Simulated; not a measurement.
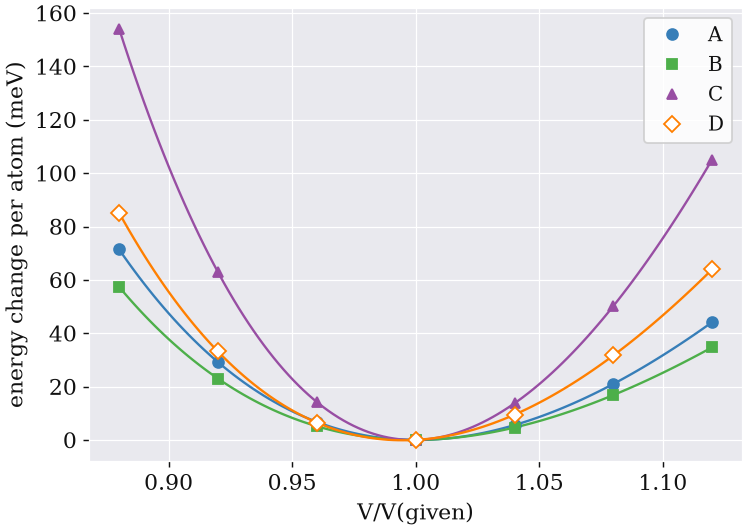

Plotted: energy change per atom against V/V(given), with one curve for each element, for Cr, Pb, Sb and Zn (all in space group P6/mmm (No. 191)). The labels are replaced by letters.

Computed with an electronic-structure code: plane-wave DFT, scalar-relativistic PAW made under PBE with cores redone for the functional, no dispersion; the given relaxed cell is scaled uniformly, energy at zero smearing counts from the unscaled cell, pressure at the given Fermi-Dirac smearing is positive in compression. Level: PBE, no spin polarisation.

```json
{"setting": "wave cutoff", "value": "420 eV"}
{"setting": "smearing width", "value": "0.1 eV"}
```

Question: Which letter stands for which compound?

Answer: A: Pb; B: Zn; C: Cr; D: Sb.

Caveats: held non-magnetic: a magnetic state may lie lower (Cr).

Time and hardware: 28 timed runs behind this (PBE equation of state; inputs of 3 atoms) took 5.5 to 18 s of wall time each (median 9.9 s), on one thread (processor not recorded). The program was a development build.
